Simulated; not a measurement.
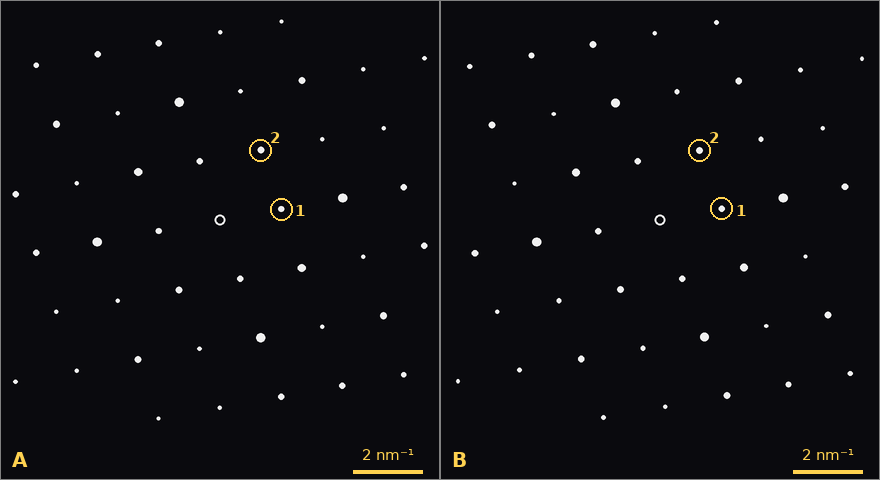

Kinematic electron diffraction patterns (300 kV, B = 0.5 Å², same scale) along [001] of the run's own cell, for the start and the end of one relaxation of RbO3 with DFT PBE, scalar-relativistic, plane waves, PAW. k mesh 6×6×6. The start is a generated model structure, and the relaxation ends in the nearest stationary point of its symmetry, not necessarily the ground state. Spot 1 is -1 0 0 and spot 2 is -1 -1 0 in both.

Start structure:

```yaml
crystal:
  lattice:
    - [3.63386, 2.09801, 3.84266]
    - [-3.63386, 2.09801, 3.84266]
    - [0.00000, -4.19602, 3.84266]
  atoms:
    - { symbol: Rb, position: [0.23832, 0.23832, 0.23832] }
    - { symbol: Rb, position: [0.76168, 0.76168, 0.76168] }
    - { symbol: O, position: [0.85531, 0.22314, 0.85531] }
    - { symbol: O, position: [0.85531, 0.85531, 0.22314] }
    - { symbol: O, position: [0.22314, 0.85531, 0.85531] }
    - { symbol: O, position: [0.14469, 0.77686, 0.14469] }
    - { symbol: O, position: [0.77686, 0.14469, 0.14469] }
    - { symbol: O, position: [0.14469, 0.14469, 0.77686] }
```

**Which pattern belongs to the start structure, and which to the relaxed one?**

A is the start: its cell gives d(1) = 5.524 Å, d(2) = 4.251 Å and an angle of 49.5°. B is the relaxed structure, with d(1) = 5.494 Å (-0.5 %), d(2) = 4.305 Å (+1.3 %) and 50.4°.

**Name reflections whose intensity changes strongly on relaxation.**

1 2 0 goes from 4.6 to 9.7 % of the strongest spot.

**What did the relaxation do to the structure and the energy?**

The volume changed by +0.4 % to 22.05 Å³ an atom; with the mean shift removed, the atoms moved by up to 0.08 Å relative to the cell; the space group stayed R-3m (No. 166); the free energy fell by 1.2 meV an atom. Relaxed cell: a = 5.743 Å, b = 5.743 Å, c = 5.743 Å, α = 76.81°, β = 76.81°, γ = 76.81°.

The PBE cell relaxation behind this (8 atoms in its input) took 5.6 min of wall time on one thread of Arm Neoverse V1, with a peak memory of 0.59 GiB. Command: `dft run input.yaml --threads 1 --pin off --max-ram 2560MiB --backend cpu --events-out ev --progress --plain --runs-dir out`. The host was shared, and the program was a development build.
